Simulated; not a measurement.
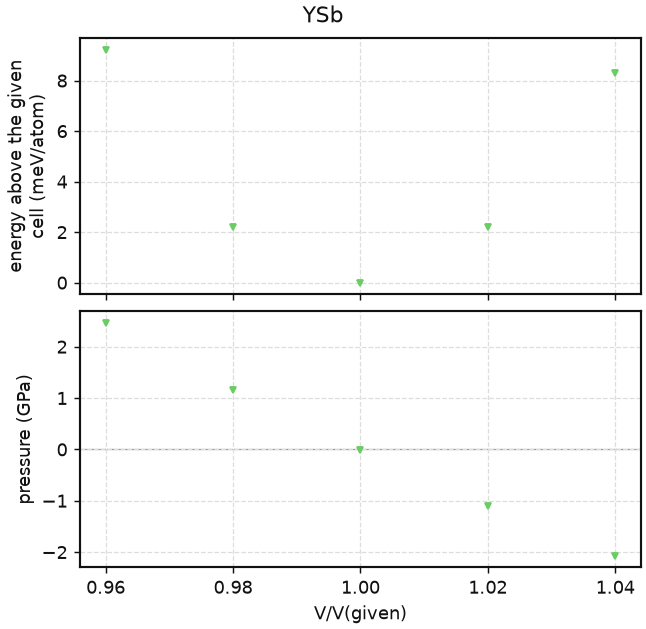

Plotted: energy above the given cell and pressure against V/V(given) for YSb, space group Fm-3m (No. 225) (cell built by us, not taken from a database).

Structure:
```cif
data_structure
_symmetry_space_group_name_H-M 'P 1'
_symmetry_Int_Tables_number 1
_cell_length_a 4.4321
_cell_length_b 4.4321
_cell_length_c 4.4321
_cell_angle_alpha 60.000
_cell_angle_beta 60.000
_cell_angle_gamma 60.000
_cell_volume 61.56
loop_
_atom_site_label
_atom_site_type_symbol
_atom_site_fract_x
_atom_site_fract_y
_atom_site_fract_z
_atom_site_occupancy
Y1 Y 0.50000 0.50000 0.50000 1
Sb1 Sb 0.00000 0.00000 0.00000 1
```

Calculation: plane-wave density functional theory, PAW datasets, Gaussian smearing 0.05 eV: equation of state, the given zero-pressure cell scaled in volume with shape and atoms relaxed (as far as symmetry leaves them free). Level: RPBE, no spin polarisation. The state reached is without moments.

- exact exchange fraction: 0
- fraction rule: fixed
- exchange screening: 0 1/Å
- wave cutoff: 420 eV
- k mesh: 6×6×6

V(given) is 30.78 Å³/atom.

Where is the energy above the given cell lowest, and are there other minima?

The lowest computed point is at V/V(given) 1.00 (0.00 meV/atom), and no other minimum shows.

How does the pressure vary with V/V(given)?

It falls from 2.46 GPa at V/V(given) 0.96 to −2.07 GPa at 1.04, and changes sign near 1.00.

What does the calculation give for the bulk modulus?

56.9 GPa.

What does the calculation give for the bulk modulus pressure slope?

4.16.

Caveats: no spin-orbit coupling, which matters for these elements.

Time and hardware: 5 of the runs behind this (RPBE single point; inputs of 2 atoms) took 0.41 to 0.44 s of wall time each (median 0.43 s), on 4 threads of Arm Neoverse V2. Launch command: `dft run input.yaml --threads 4 --pin off --max-ram 8192MiB --backend cpu --events-out ev --progress --plain --runs-dir out`. The hosts were shared, so the times are rough. The program was a development build.
